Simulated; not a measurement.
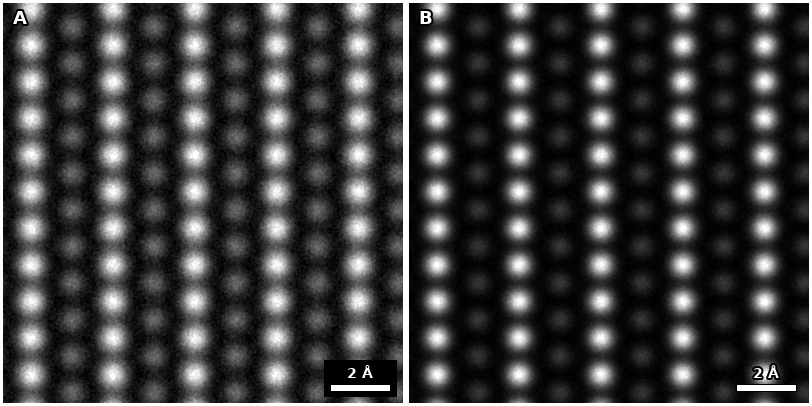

Two simulated images of the same area of AlAs (F-43m, No. 216) along [210], with a probe of 0.65 Å. One is incoherent Z contrast (Z^1.6 per atom), the other the projected potential of neutral atoms blurred by the probe (iDPC-like, thin sample). Brightness is counted from the darkest point of the image. Shot noise was added. Structure used: the end point of a relaxation with DFT, PBE, PAW with the program's default frozen-core files, scalar-relativistic; the starting structure was generated, so it need not be a known form of this composition.

Q: Which panel is which, and how can one tell?

B is the Z-contrast image and A the potential image. The columns of 1 Al per repeat reach about 20 % of the brightest peak (1 As) in B but about 39 % in A, mainly since the potential grows much more slowly with atomic number.

Timing: the run behind this (2 atoms in its input) needed 4.2 s of wall time on one thread (processor not recorded). The program was a development build.
